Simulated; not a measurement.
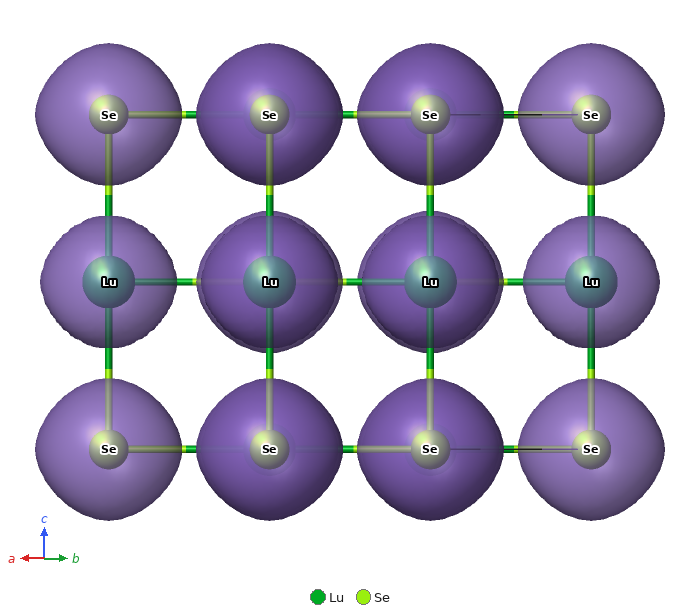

Figure. LuSe. Isosurface of the valence charge density (pseudo) at 0.4 e/Å³ (purple), seen along [110]. Sticks mark near contacts.

Space group I4/mmm; a generated structure, not necessarily the stable one; built by placing these elements on a known structure type; computed pressure about 10 GPa in this cell; computed without spin polarisation.

All numbers below come from an electronic-structure code, DFT PBEsol, scalar-relativistic, plane waves, PAW.

In a PAW calculation such maps are meaningful between the atoms, not at the nuclei.

> How is the density connected at this value?

At this value the density breaks into separate islands; it holds about 85 % of the electrons treated as valence. It bridges none of the near contacts. It is pinched off along the shortest Lu–Se (2.66 Å) and Lu–Se (2.77 Å) contacts. On the grid the lowest density along these lines, outside the cores, is 0.34 e/Å³ (Lu–Se, 2.66 Å) and 0.27 e/Å³ (Lu–Se, 2.77 Å).

> Metal or insulator at this level of theory?

It has no gap at the Fermi level at this level of theory.

Time and hardware: a run of the PBEsol single point behind this (2 atoms in its input) took 7.1 s on 2 threads of Intel Xeon 6975P-C (Granite Rapids), with a peak memory of 0.61 GiB. The host was shared, and the program was a development build.
